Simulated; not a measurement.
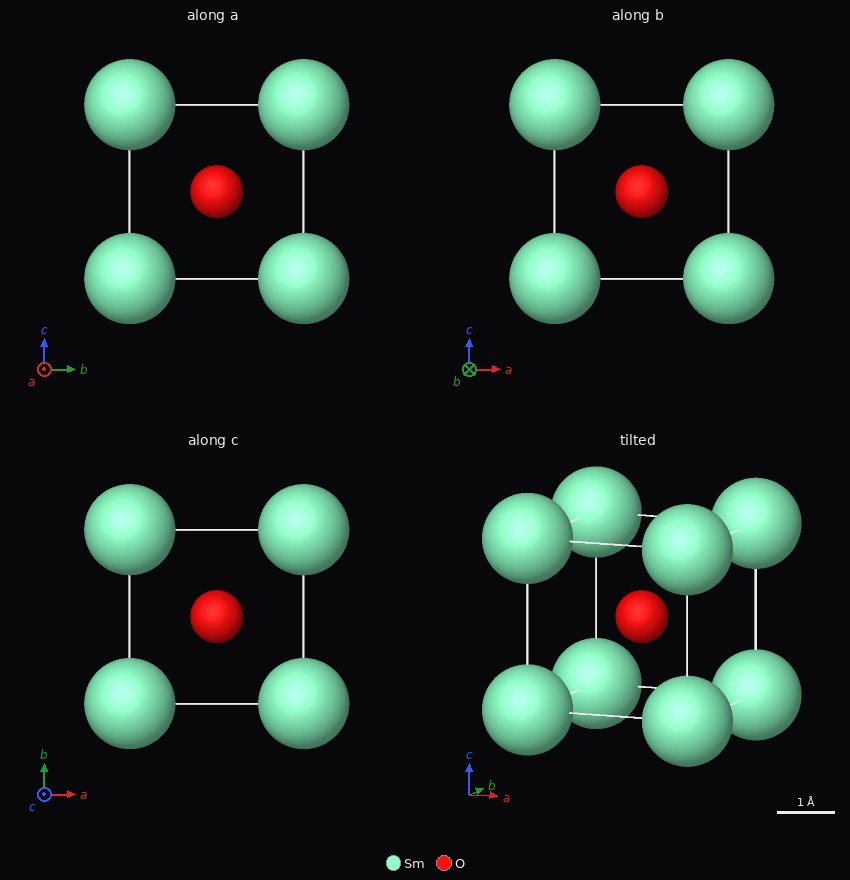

The crystal in a spheres-only representation, seen along the a axis, along the b axis, along the c axis and slightly off an axis. The conventional unit cell is drawn as a box.

Lattice parameters: a = 3.0596 Å, b = 3.0596 Å, c = 3.0596 Å, α = 90.000°, β = 90.000°, γ = 90.000°.

Question: Turn the picture into a CIF with its space group and independent sites.

Answer:
```cif
data_structure
_symmetry_space_group_name_H-M 'P m -3 m'
_symmetry_Int_Tables_number 221
_cell_length_a 3.0596
_cell_length_b 3.0596
_cell_length_c 3.0596
_cell_angle_alpha 90.000
_cell_angle_beta 90.000
_cell_angle_gamma 90.000
_cell_volume 28.64
loop_
_atom_site_label
_atom_site_type_symbol
_atom_site_symmetry_multiplicity
_atom_site_Wyckoff_symbol
_atom_site_fract_x
_atom_site_fract_y
_atom_site_fract_z
_atom_site_occupancy
Sm1 Sm 1 a 0.0000 0.0000 0.0000 1
O1 O 1 b 0.5000 0.5000 0.5000 1
```

The cell started as a structure type filled with these elements by a generator (whether the compound takes this form wasn't checked). Earlier steps of the study, as a rule a relaxation of our own, may have changed the cell and positions, so they can lie some per cent off the listed ones. It was run through an electronic-structure code as a DFT input.

Time and hardware: the PBE single point behind this (2 atoms in its input) needed 15 s (wall time) on 2 threads of Arm Neoverse V1, with a peak memory of 0.35 GiB. The command was `dft run input.yaml --threads 2 --pin off --max-ram 2662MiB --backend cpu --events-out ev --progress --plain --runs-dir out`. The host was shared, so the time is rough. The program was a development build.
